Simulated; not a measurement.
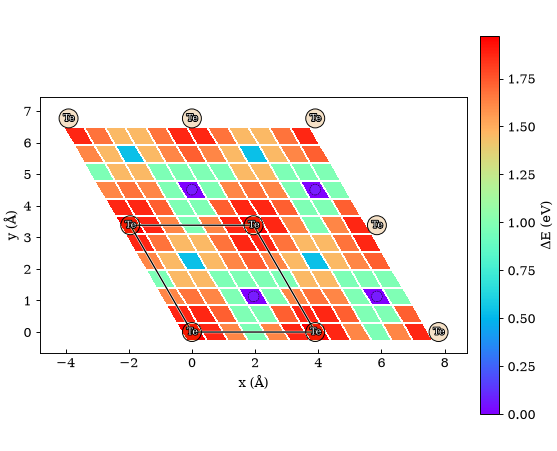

Energy landscape of CH on a two-dimensional sheet of HfTe₂ of the 1T type (3 atoms of substrate and one adsorbate in a 1 × 1 cell). 
- CH is moved over the surface cell; relaxed at each place: the height of the adsorbate's atoms; substrate rigid; the origin of the map has the adsorbate above Te2.
- Places are given modulo a cell vector. The map is drawn in real space over the plane of the surface.
- The scan uses a 6 × 6 grid; 10 points were computed and 26 follow by symmetry.
- All energies are given in eV relative to the lowest grid point.
- Energies and slopes of some neighbouring points disagree (a jump in structure or state, or too coarse a mesh). At some places the adsorbate sinks to or below the level of the top layer. The magnetic moment jumps between some neighbouring points. With one adsorbate in each 1 × 1 cell, its nearest image is 3.9 Å away, so neighbouring adsorbates interact.
- All numbers below come from DFT PBE+D3(BJ), scalar-relativistic, plane waves, PAW. Settings: cutoff 420 eV, k-mesh 9×9×1, gaussian smearing 0.1 eV, spin-polarised.

The picture shows one coloured cell a grid point, labelled circles for the atoms of the top layer and small ones for the second layer, the outline of one cell of the 2 × 2 shown. 

### Summarise what can be read from the map.

The lowest grid point is at a threefold hollow over a second-layer Hf atom, (4/6, 2/6) of the cell vectors. The highest grid point, the top site over a surface Te atom, (0/6, 0/6) of the cell vectors, lies 1.97 eV above the lowest.

The input of one point:

```yaml
crystal:
  lattice:
    - [3.9048266016, 0.0, 0.0]
    - [-1.9524133008, 3.3816790344, 0.0]
    - [0.0, 0.0, 20.1899903394]
  atoms:
    - { symbol: Hf, position: [0.0, 0.0, 0.2870231769] }
    - { symbol: Te, position: [0.3333333333, 0.6666666667, 0.375928379] }
    - { symbol: Te, position: [0.6666666667, 0.3333333333, 0.1981179749] }
    - { symbol: C, position: [1.0, 1.0, 0.4027528764], spin: 1.0 }
    - { symbol: H, position: [1.0, 1.0, 0.4572353195] }
basis:
  ecutwfc: 420
kpoints:
  mp_grid: { grid: [9, 9, 1] }
hamiltonian:
  xc: pbe
  pseudopotentials: { kind: paw, paw: { folder: soft_1 } }
  dispersion: d3bj
scf:
  occupations: { method: gaussian, width: 0.1 }
output:
  forces: true
  eigenvalues: true
  populations: true
magnetization:
  spin_polarized: true
relax:
  adjacent_minimum: "off"
  f_tol: 0.025
  max_steps: 16
  constraints: [{ sites: [0, 1, 2] }, { sites: [3, 4], fix: xy }]
efield:
  axis: 3
  dipole_correction: true
  ramp_width: 0.04
```

Each point was launched as `dft run input.yaml --threads 1 --pin off --max-ram 3072MiB --backend cpu --events-out ev --progress --plain --runs-dir out`. Time for the 10 points that were run: 47 min on 1 thread of Arm Neoverse V1, with other jobs on the host.
